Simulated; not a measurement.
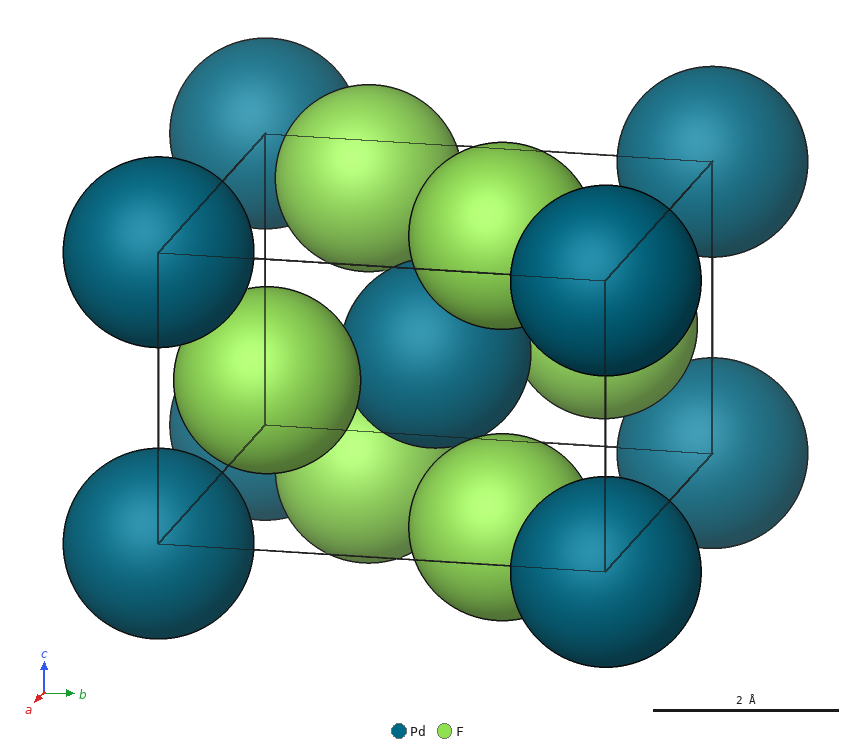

The crystal in a space-filling representation, seen slightly off an axis. One conventional unit cell is framed, with atoms on its boundary repeated. Cell: a = 4.98 Å, b = 4.98 Å, c = 3.27 Å, α = 90.00°, β = 90.00°, γ = 90.00°.

The geometry is that of a generated cell, made by putting these elements into a known structure type (the compound may or may not exist in this form), without relaxation. It went into a calculation with the program.

### Caption:

Chemical formula PdF$_{2}$. Its lattice is primitive tetragonal, its space group P4_2/mnm (No. 136). The structure is of the kind named rutile. It has 6 atoms to the cell (2 Pd, 4 F). The Pd atoms are each bonded to six F in a distorted octahedral arrangement at about 2.1 Å. F is linked to three Pd at about 2.1 Å.

The numbers come from DFT, PAW plane waves, PBE+U, using a basis cut at 420 eV, k-points on a 5×5×7 grid, Gaussian smearing of 0.028 eV, U_eff = 3.59 eV on Pd d, collinear spins.

### Which atoms carry magnetic moments in this run, and how do they order?

The state reached is antiferromagnetic. Sizes: Pd 1.3 μB; net moment 0.0 μB in the run's cell of 6 atoms.

### Predict the gap.

A semiconductor at this level, with a gap of 2.00 eV on the k-mesh.

### Predict the Bader charges.

Pd +1.30 e; F -0.65 e.

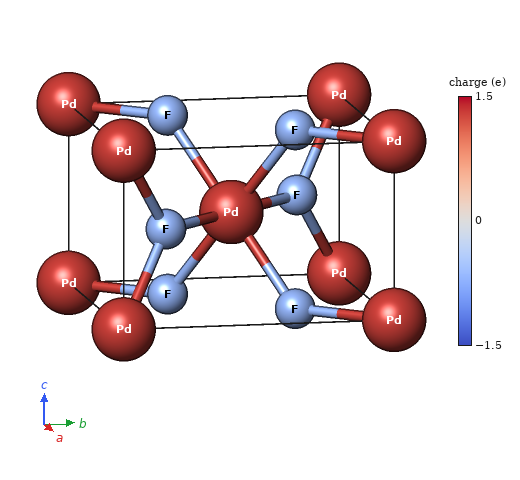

The atoms coloured by those charges. The run's cell of 6 atoms is drawn.

### Is the structure in equilibrium?

No. The largest force is 0.26 eV/Å, on F. The pressure is 10.2 GPa, so the cell would expand.

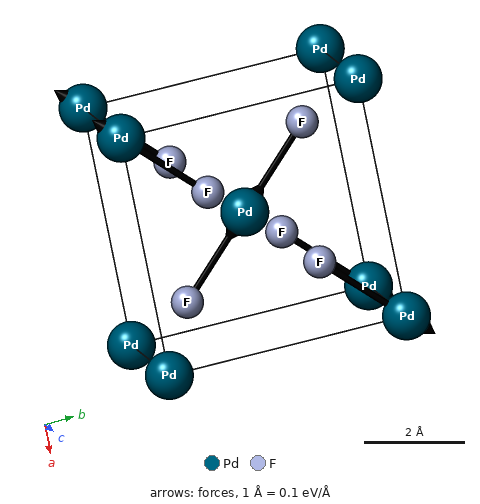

The forces as arrows. The run's cell of 6 atoms is drawn.

The run behind this (6 atoms in its input) took 2 min of wall time on one thread (processor not recorded). The command was `dft run input.yaml --threads 1 --pin off --max-ram 2560MiB --backend cpu --events-out ev --progress --plain --runs-dir out`. The program was a development build.
